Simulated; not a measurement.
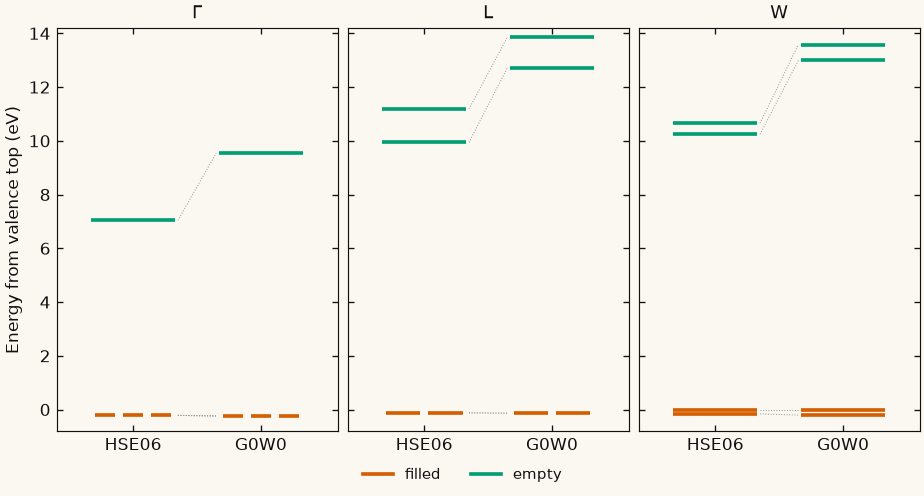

Levels at Γ, L and W in HSE06 and in G0W0, each set counted from its own valence top. Degenerate partners of corrected states are drawn at the same energy.

System: zincblende KF, space group F-43m (No. 216), 2 atoms in the primitive cell, relaxed with r2SCAN; cubic a = 5.871 Å. Starting point: HSE06, built-in PAW set, no spin polarisation, no spin-orbit coupling, 4×4×4 k mesh, 420 eV cutoff, fixed occupations. Many-body step: G0W0 with empty bands 190, screening cutoff 140 eV and frequency treatment contour deformation.

### What does G0W0 do to the gap?

Over the k points that were corrected, the smallest gap goes from 7.04 eV in HSE06 (W to Γ) to 9.54 eV in G0W0 (W to Γ), a change of +2.50 eV (+36 %).

### What are the quasiparticle weights at the band edges?

The quasiparticle weight (renormalisation factor) lies between 0.82 and 0.93 for the top filled and first empty levels.

### Is the correction a rigid shift of the empty levels?

Counted from the valence top, the lowest empty level moves by +2.50 eV at Γ, +2.77 eV at L and +2.75 eV at W; over the 8 points that were corrected the shifts run from +2.50 to +2.77 eV: a spread of 0.27 eV on a mean of 2.66 eV, so one scissor shift describes this level only roughly.

```csv
k point,HSE06 direct gap (eV),G0W0 direct gap (eV)
Γ,7.26,9.78
L,10.07,12.85
W,10.24,12.99
```

The k mesh is coarse (spacing up to 0.46 Å⁻¹), so the values aren't converged, least of all with exact exchange. The PAW data sets were made with another functional. The usual form of KF is rocksalt. Bands, cutoffs and mesh are finite, so these values aren't at the basis limit.

The run behind this (2 atoms in its input) took 29 s of wall time on 2 threads of Intel Xeon 6975P-C (Granite Rapids), with a peak memory of 0.61 GiB. Command: `dft run input.yaml --threads 2 --pin off --max-ram 3686MiB --backend cpu --events-out ev --progress --plain --runs-dir out`. The host was shared, so the time is rough. The program was a development build.
